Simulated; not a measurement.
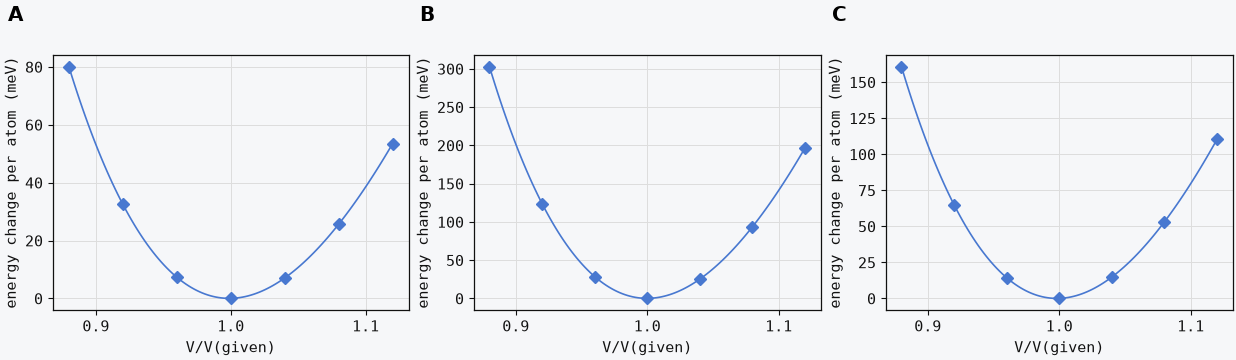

Each panel shows the energy change per atom against V/V(given) for one of these solids: Mn, P6_3/mmc (No. 194), 10.9 Å³/atom; Re, P6_3/mmc (No. 194), 15.1 Å³/atom; Se, P6_3/mmc (No. 194), 23.3 Å³/atom.

Calculation: plane-wave DFT, scalar-relativistic PAW made under PBE with cores redone for the functional, no dispersion; the given relaxed cell is scaled uniformly, energy at zero smearing counts from the unscaled cell, pressure at the given Fermi-Dirac smearing is positive in compression. Level: revPBE, no spin polarisation.

Which panel belongs to which solid?

A is Se (energy change per atom from 0.00 meV to 80.02 meV, V0 23.27 Å³/atom, B0 61.7 GPa); B is Re (energy change per atom from 0 meV to 303 meV, V0 15.06 Å³/atom, B0 356 GPa); C is Mn (energy change per atom from 0 meV to 161 meV, V0 10.86 Å³/atom, B0 269 GPa).

For Mn, limits of the calculation: held non-magnetic: a magnetic state may lie lower.

Timing: 21 timed runs behind this (revPBE equation of state; inputs of 2 to 4 atoms) took 0.89 to 6.2 s of wall time each (median 3.7 s), on 2 threads of Intel Xeon 6975P-C (Granite Rapids) or Intel Xeon Platinum 8259CL (Skylake/Cascade Lake), where recorded. Some hosts were shared with other jobs. The program was a development build.
